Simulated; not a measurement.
## Run report: BaF2, single-point calculation

BaF2 (3 atoms in the cell), set up with DFT, PBE, plane waves, PAW.

The structure was built on a prototype by a generator; it need not be a known phase.

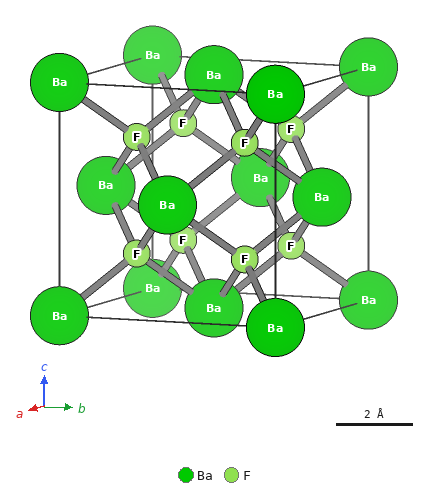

The input geometry (ball-and-stick view of the cell 4 times as large as that of the calculation, set on its symmetry axes, seen slightly off an axis). An atom can appear more than once, as a periodic image. Near neighbours in the periodic cell (some may lie outside the picture): Ba has 8 F at 2.68 Å; F has 4 Ba at 2.68 Å.

## Input file
```yaml
crystal:
  lattice:
    - [0.0, 3.1000485598, 3.1000485598]
    - [3.1000485598, 0.0, 3.1000485598]
    - [3.1000485598, 3.1000485598, 0.0]
  atoms:
    - { symbol: Ba, position: [0.0, 0.0, 0.0] }
    - { symbol: F, position: [0.25, 0.25, 0.25] }
    - { symbol: F, position: [0.75, 0.75, 0.75] }
basis:
  ecutwfc: 420
  ecutrho_ratio: 4
kpoints:
  mp_grid: { grid: [6, 6, 6] }
hamiltonian:
  xc: pbe
scf:
  occupation: { method: gaussian, width: 0.05 }
  max_iter: 80
output:
  forces: true
  stress: true
```

Launch command:
```bash
dft run input.yaml --threads 4 --pin off --max-ram 8192MiB --backend cpu --events-out ev --progress --plain --runs-dir out
```

## Output
```
Error: YAML parse error: error: line 18 column 3: unknown field `occupation`, expected one of max_iter, algorithm, n_extra_bands, self_checks, convergence, lower_state_search, omitted_lower_state_checks, lower_solution_reach, mixing, occupations, eigensolver, initial_density, exx
  --> <input>:18:3
   |
16 |   xc: pbe
17 | scf:
18 |   occupation: { method: gaussian, width: 0.05 }
   |   ^ unknown field `occupation`, expected one of max_iter, algorithm, n_extra_bands, self_checks, convergence, lower_state_search, omitted_lower_state_checks, lower_solution_reach, mixing, occupations, eigensolver, initial_density, exx
19 |   max_iter: 80
20 | output:
   |
```

## What the run reported

- outcome: refused by the program
- space group (tolerance 0.01 Å): Fm-3m (225)
- hardware: 4 threads of Arm Neoverse V1, 24 GiB of memory available, shared host

## What went wrong

A setting was made wrong on purpose: a misspelt key (`scf.occupations`). The program refused the input: “YAML parse error: error: line 18 column 3: unknown field `occupation`, expected one of max_iter, algorithm, n_extra_bands, self_checks, convergence, lower_state_search, omitted_lower_state_checks, lower_solution_reach, mixing, occupations, eigensolver, initial_density, exx --> <input>:18:3 | 16 | xc: pbe 17 | scf: 18 …”

Cost: the run behind this (3 atoms in its input) lasted 0.02 s of wall time on 4 threads of Arm Neoverse V1. The machine was shared with other jobs. The program was a development build.
